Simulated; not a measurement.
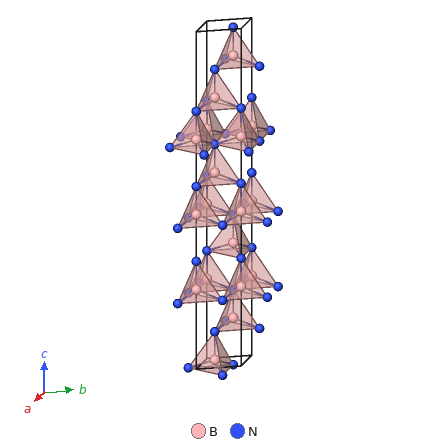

System: BN, space group R3m (No. 160) (cell built by us, not taken from a database). The picture shows the conventional cell.

Structure:
```xyz
6
Lattice="1.2786 0.7382 6.3169 -1.2786 0.7382 6.3169 0.0000 -1.4764 6.3169" Properties=species:S:1:pos:R:3 pbc="T T T"
B     0.0000    0.0000   14.4811
B     0.0000    0.0000   10.2610
B     0.0000    0.0000    6.0515
N     0.0000    0.0000   12.8982
N     0.0000    0.0000    4.4693
N     0.0000    0.0000    8.6913
```

Method: infrared-active and silent optical phonons at the zone centre of an insulator with atoms at rest in the given cell, intensity summed over the level, zero macroscopic field, imaginary frequencies are negative; PAW. Level: PBE, no spin polarisation.

| setting | value |
| --- | --- |
| wave cutoff | 420 eV |
| k mesh | 12×12×12 |
| occupations | fixed |
| pressure | 0 GPa |

Describe the result: the infrared spectrum of the zone-centre phonons.

The strongest infrared line is at 1036.2 cm⁻¹, followed by 1012.9 (54 % of it).

```csv
frequency (cm⁻¹),degeneracy,infrared ((D/Å)²/amu)
412.1,2,0.002
419.2,2,0.002
777.9,1,0.037
783.5,1,0
960.8,2,0.056
981.2,2,0.399
1012.9,1,42.4
1036.2,2,78.9
1178.5,1,0.001
1186.0,1,0.082
```

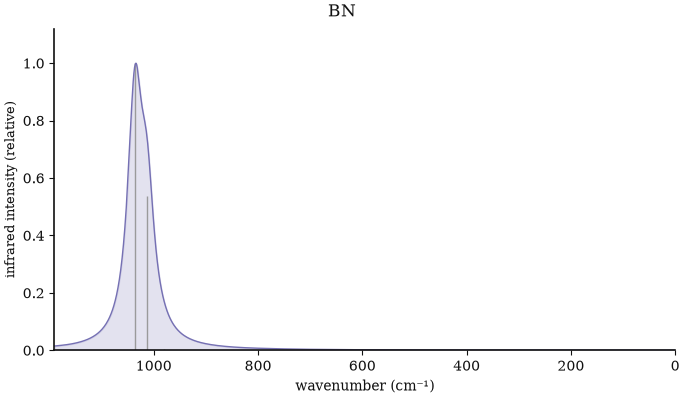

Lines are broadened by Lorentzians of 34 cm⁻¹ full width; the spectrum is scaled to its strongest line. These are zero-field (TO) frequencies; inactive modes don't show.

Timing: the PBE phonon run behind this took 15 min of wall time on one thread of Arm Neoverse V2, with a peak memory of 1.5 GiB. The command was `dft run input.yaml --threads 1 --pin off --max-ram 2560MiB --backend cpu --events-out ev --progress --plain --runs-dir out`. The host was shared, and the program was a development build.
